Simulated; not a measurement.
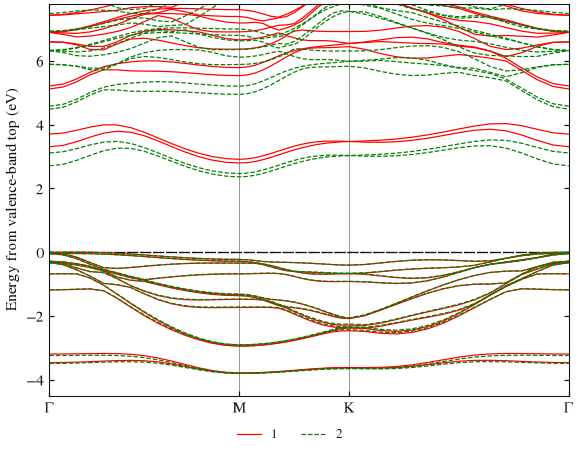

Band structures of CdI₂ (sheet), 6 atoms in the cell, by two methods on the same cell. Each is counted from its own valence-band top.

> Which curve is which? The methods: PBE+D3(BJ), r2SCAN.

1 is r2SCAN; 2 is PBE+D3(BJ). r2SCAN gives a gap of 2.80 eV along the path and PBE+D3(BJ) gives a gap of 2.37 eV along the path.

Settings. r2SCAN: DFT r2SCAN, scalar-relativistic, plane waves, PAW, no spin polarisation, 6×6×1 k mesh, 500 eV cutoff. PBE+D3(BJ): DFT PBE+D3(BJ), scalar-relativistic, plane waves, PAW, no spin polarisation, 6×6×1 k mesh, 420 eV cutoff.

The structure is an invented one, so it need not be a known or stable phase. Spin-orbit coupling is left out, which matters for I.

Wall-clock times with 6 atoms in the input: PBE+D3(BJ) single point, 5.3 min; r2SCAN single point, 8.7 min. They ran on one thread of AMD EPYC (Zen 3). Each time covers all that its run computed. The hosts were shared with other jobs. The program was a development build.
